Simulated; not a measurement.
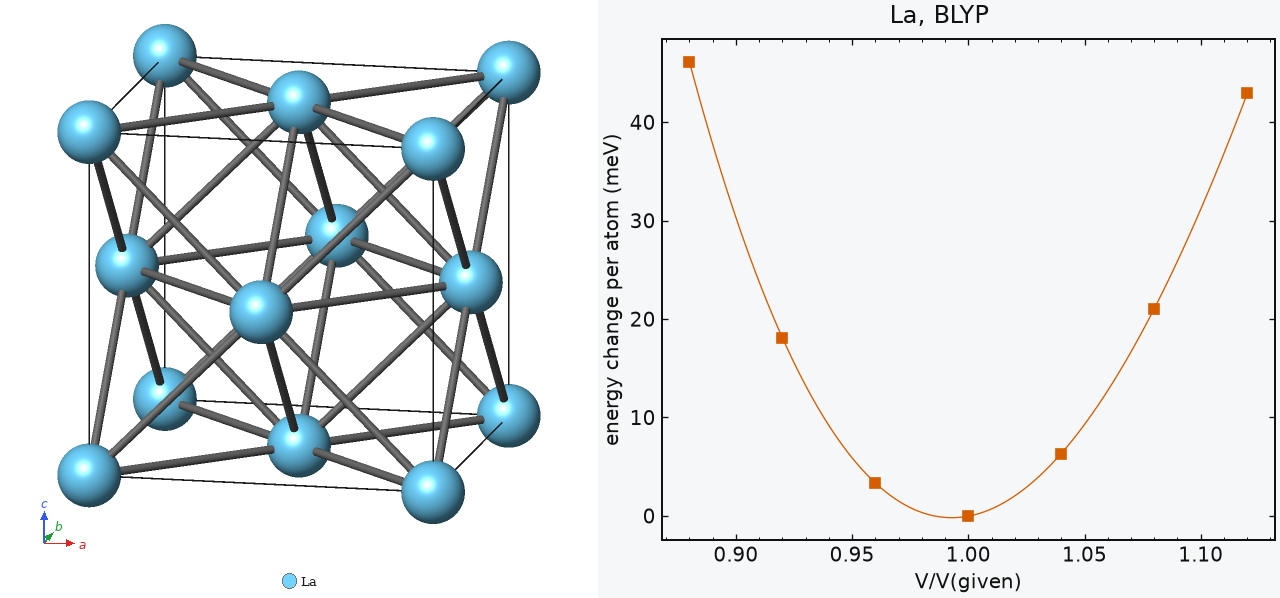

The picture above shows the energy change per atom against V/V(given) for La, space group Fm-3m (No. 225). The conventional cell is drawn beside the plot.

Structure:
```xyz
1
Lattice="0.0000 2.7152 2.7152 2.7152 0.0000 2.7152 2.7152 2.7152 0.0000" Properties=species:S:1:pos:R:3 pbc="T T T"
La    0.0000    0.0000    0.0000
```

Method: plane-wave DFT, scalar-relativistic PAW made under PBE with cores redone for the functional, no dispersion; the given relaxed cell is scaled uniformly, energy at zero smearing counts from the unscaled cell, pressure at the given Fermi-Dirac smearing is positive in compression. Level: BLYP, no spin polarisation.

wave cutoff 420 eV; smearing width 0.1 eV; k mesh 16×16×16.

V(given) is 40.03 Å³/atom.

This calculation gives: equilibrium volume 39.75 Å³/atom and bulk modulus 24.8 GPa.

Now the level changes from BLYP to RPBE, each curve being scaled from that level's own relaxed cell. The second calculation uses k mesh 11×11×11. How do these quantities change?

The equilibrium volume falls from 39.75 to 38.86 Å³/atom (−2.2 %) and the bulk modulus falls from 24.8 to 23.8 GPa (−4.0 %).

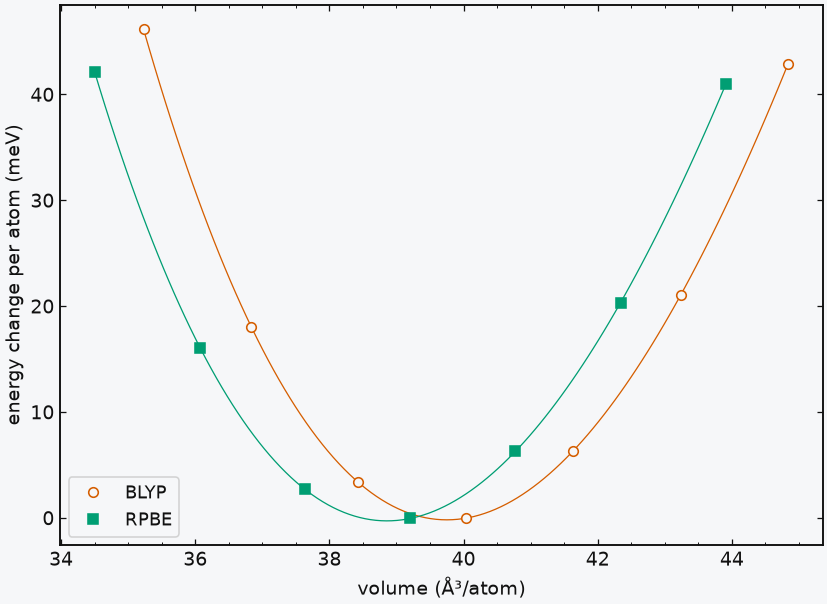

The two results together.

V0 and the bulk modulus come from third-order Birch–Murnaghan fits.

Wall-clock times: RPBE equation of state (7 runs), 0.89 to 1.4 s each on 2 threads of Arm Neoverse V1; BLYP equation of state (7 runs), 1.8 to 2.6 s each on 2 threads (processor not recorded). Each time covers all that its run computed. Some hosts were shared, so the times are rough. The program was a development build.
